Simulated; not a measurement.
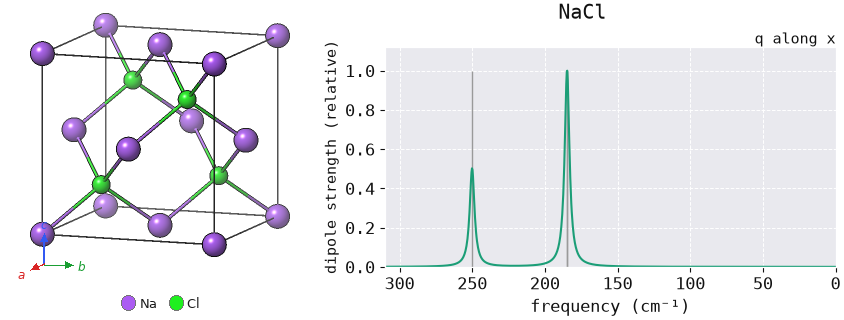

The figure shows the polar optical modes, transverse and longitudinal, approaching the zone centre along x for NaCl, space group F-43m (No. 216) (cell built by us, not taken from a database). Lines are broadened by Lorentzians of 4 cm⁻¹ full width; the spectrum is scaled to its strongest line. The conventional cell is drawn beside the plot.

Starting cell:
```xyz
2
Lattice="-2.2107 2.2107 3.1287 2.2107 -2.2107 3.1287 2.2107 2.2107 -3.1287" Properties=species:S:1:pos:R:3 pbc="T T T"
Na    0.0000    0.0000    0.0000
Cl    2.2107    0.0000    1.5644
```

Method: optical phonons of an insulator on the approach to the zone centre along x, y and z with the field of polar modes, imaginary frequencies are negative; plane waves with PAW datasets. Level: PBE, no spin polarisation.

```json
{"setting": "wave cutoff", "value": "420 eV"}
{"setting": "k mesh", "value": "8×8×8"}
{"setting": "occupations", "value": "fixed"}
{"setting": "pressure", "value": "0 GPa"}
```

Cost: the PBE phonon run behind this needed 62 s on one thread of Arm Neoverse V2, with a peak memory of 0.62 GiB. The command was `dft run input.yaml --threads 1 --pin off --max-ram 2560MiB --backend cpu --events-out ev --progress --plain --runs-dir out`. The host was shared, so the time is rough. The program was a development build.
